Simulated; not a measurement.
Input

```
crystal:
  lattice:
    - [6.1172621318, -0.0093851183, 0.0251632355]
    - [-1.5333794084, 2.7229585361, 0.0198699032]
    - [0.0411873271, 0.0988885596, 9.9831989876]
  atoms:
    - { symbol: Si, position: [-0.0113102912, -0.0082350196, 0.003016197] }
    - { symbol: Si, position: [0.1256081461, 0.6243650241, 0.2488803658] }
    - { symbol: Si, position: [-0.0155496463, -0.0054450179, 0.4957645751] }
    - { symbol: Si, position: [0.3316457337, 0.3302643087, 0.7632616408] }
    - { symbol: C, position: [-0.0090192216, -0.0587763075, 0.1773348853] }
    - { symbol: C, position: [0.1670806646, 0.5990011313, 0.4275515292] }
    - { symbol: C, position: [0.039664289, 0.0352062998, 0.6924607469] }
    - { symbol: C, position: [0.3611474313, 0.3713182072, 0.9372204681] }
    - { symbol: Si, position: [0.5279670284, -0.0408366628, 0.010927835] }
    - { symbol: Si, position: [0.6577903281, 0.642093197, 0.265576947] }
    - { symbol: Si, position: [0.4751992375, -0.0483769016, 0.491438807] }
    - { symbol: Si, position: [0.8331114831, 0.3973177045, 0.7555199907] }
    - { symbol: C, position: [0.4840720097, -0.0310440098, 0.1704603437] }
    - { symbol: C, position: [0.6695992513, 0.6334947625, 0.4402297368] }
    - { symbol: C, position: [0.5195066423, 0.0727687597, 0.6820498812] }
    - { symbol: C, position: [0.8264028885, 0.3240727899, 0.9315618763] }
kpoints:
  mp_grid: { grid: [6, 6, 2] }
hamiltonian:
  xc: pbesol
scf:
  occupations: { method: fermi_dirac, width: 0.05 }
relax:
  f_tol: 0.01
  cell: {}
  max_steps: 120
output:
  write_density: true
  write_potential: true
  elf: true
  volumetric_format: npy
```

The fields are those of the relaxed geometry.

Space group P6₃mc; started from the 4H polytype prototype, which need not be the ambient phase; changed on purpose from its base cell (shaken).

Method: DFT, PBEsol, plane waves, PAW.

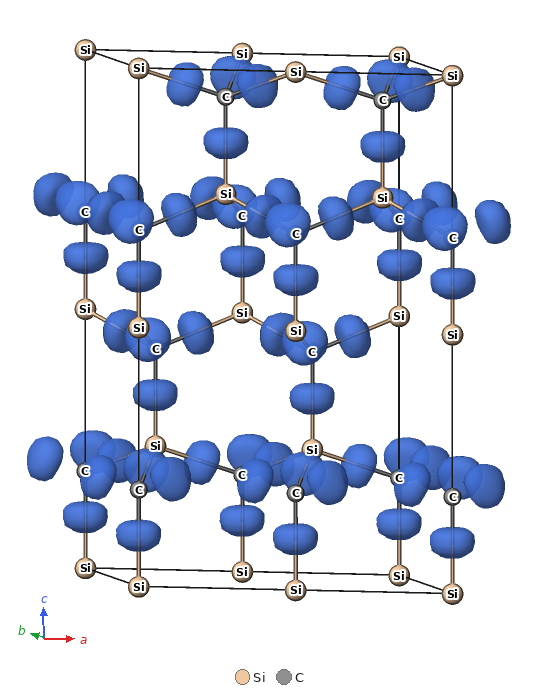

SiC. Isosurface of the ELF at 0.85 (blue), seen slightly off an axis. Core shells and regions of very low density are left out. Sticks mark near contacts.

Core electrons are frozen (PAW), and the valence fields are smoothed inside the atomic spheres.

### What do the ELF domains correspond to?

At this value the surface marks out 32 regions between bonded C–Si atoms (shared pairs), counted in one cell of 16 atoms. Any copies at cell faces, edges or corners count once. Profiles from the grid: Si–C (1.88 Å): the ELF peaks at about 0.95 between the atoms: a covalent bond.

### Does the calculation give a band gap?

It is gapped, with a Kohn–Sham gap of 2.1 eV on the k-point mesh (the band edges may lie off the mesh, which would make the gap smaller).

The PBEsol relaxation behind this (16 atoms in its input) took 33 s (wall time) on one NVIDIA H100 GPU, with 2 threads of AMD EPYC 7R13 (Zen 3). The host was shared, and the program was a development build.
